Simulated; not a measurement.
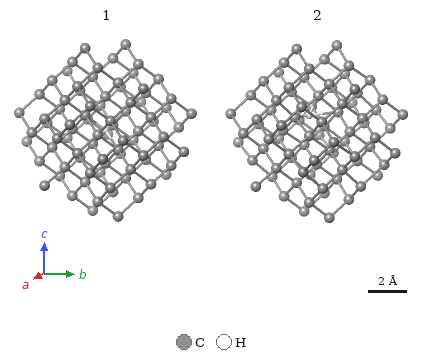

Two geometries of a defect cell of composition HC$_{16}$ (cell charge +1), drawn at one scale. One is the start of a relaxation, the other its converged end. A ball-and-stick model of the atoms within 5.0 Å of the atom that moves most (axes of the conventional cell (4 times the calculation's cell) (origin shifted)), seen slightly off an axis. Lengths and directions refer to the drawn axes.

Computed with DFT PBE, scalar-relativistic, plane waves, PAW. (plane-wave cutoff 420 eV; k-point mesh 3 × 3 × 3; occupations gaussian; smearing width 0.05 eV; no spin polarisation; atoms relaxed in a fixed cell; force threshold 0.03 eV/Å; at most 60 steps)

Which of the two is the end point?

Structure 2 is the relaxed one. It is an interstitial H in diamond C. The run was meant to prepare an end point of a later path (interstitial hop) calculation, from a guessed geometry; whether the relaxed structure still is that end point isn't judged here. The energy falls by 0.937 eV per cell of the calculation in 11 geometry steps. Largest force component: 1.3 eV/Å at the start, 0.0069 eV/Å at the end. The H atom moves most: 0.85 Å roughly along [0 −1 2]. Largest moves by element: H 0.85 Å, C 0.15 Å. The cell stays as it was. Near-neighbour distances that change, for instance: C–H 1.565 → 2.357 Å, C–H 1.765 → 1.183 Å, C–H 1.550 → 1.938 Å, C–H 1.527 → 1.183 Å. Among the angles between lasting bonds that change: C–C–C 109.5° → 102.4°, C–C–C 109.5° → 103.6°, C–C–C 109.5° → 115.2°.

Limits of the set-up: the periodic images lie only 5.0 Å apart, so the values are limited by the cell's size; the cell is charged, on a uniform background, and energies carry no finite-size correction.

Timing: the PBE relaxation behind this (17 atoms in its input) needed 59 s (wall time) on one thread of Arm Neoverse V2, with a peak memory of 0.34 GiB. The command was `dft run input.yaml --threads 1 --pin off --max-ram 3072MiB --backend cpu --events-out ev --progress --plain --runs-dir out`. The host was shared, so the time is rough. The program was a development build.
